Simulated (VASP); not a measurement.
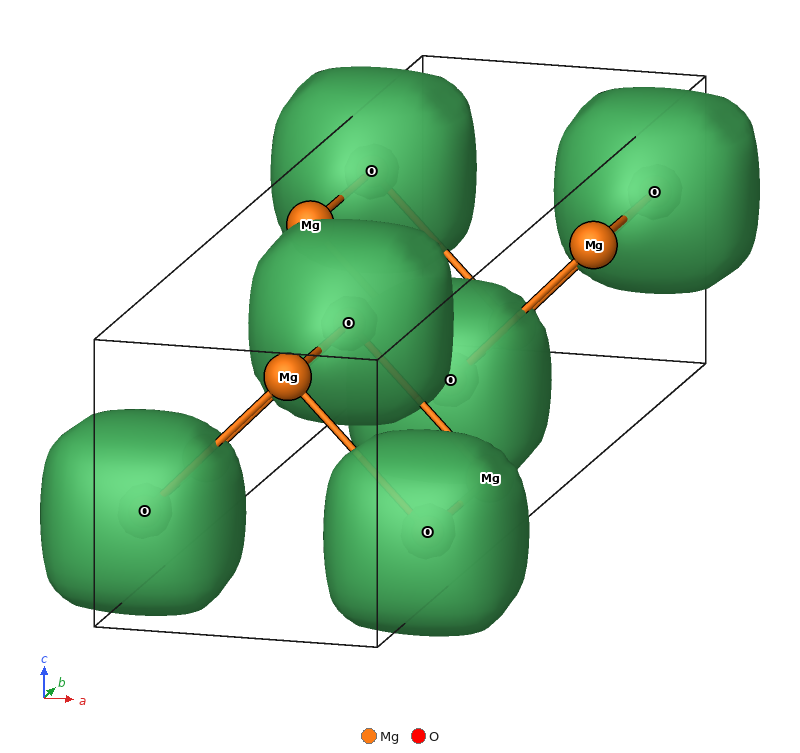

The picture shows: MgO. Isosurface of the electron localisation function at 0.6 (green), seen slightly off an axis. Only the valence region is drawn (cores and ρ < 0.01 e/Å³ removed). Sticks mark near contacts.

Space group Cmcm; a generated structure, not necessarily the stable one.

Level of theory: Kohn-Sham DFT of a periodic cell, PBE, VASP PAW PBE potentials, recommended in VASP.

```yaml
crystal:
  lattice:
    - [2.89083, 0.00000, 0.00000]
    - [0.00000, 11.60398, 0.00000]
    - [0.00000, 0.00000, 2.90914]
  atoms:
    - { symbol: Mg, position: [0.00000, 0.65801, 0.75000] }
    - { symbol: Mg, position: [0.50000, 0.15801, 0.75000] }
    - { symbol: Mg, position: [0.00000, 0.34199, 0.25000] }
    - { symbol: Mg, position: [0.50000, 0.84199, 0.25000] }
    - { symbol: O, position: [0.00000, 0.84616, 0.75000] }
    - { symbol: O, position: [0.50000, 0.34616, 0.75000] }
    - { symbol: O, position: [0.00000, 0.15384, 0.25000] }
    - { symbol: O, position: [0.50000, 0.65384, 0.25000] }
```

Identify the bonds, lone pairs and shells in this picture.

Answer. At this value the surface marks out four regions wrapped around O (the valence shell of each), counted in one cell of 8 atoms. Regions shared between cells count once.

Values along the shortest contacts:
Mg–O (2.05 Å): the ELF peaks at about 0.85 in the valence shell of O, 0.6 Å from its nucleus, and falls to about 0.35 next to Mg: a closed-shell, largely ionic contact. Mg–O (2.18 Å): the ELF peaks at about 0.85 in the valence shell of O, 0.7 Å from its nucleus, and falls to about 0.25 next to Mg; a closed-shell, largely ionic contact.

Timing: the PBE single point behind this (4 atoms in its input) needed 58 s on one MPI rank of Intel Xeon Platinum 8559C (Emerald Rapids). Launch command: `mpirun -np 1 vasp_std > vasp.out`. The host was shared with other jobs.
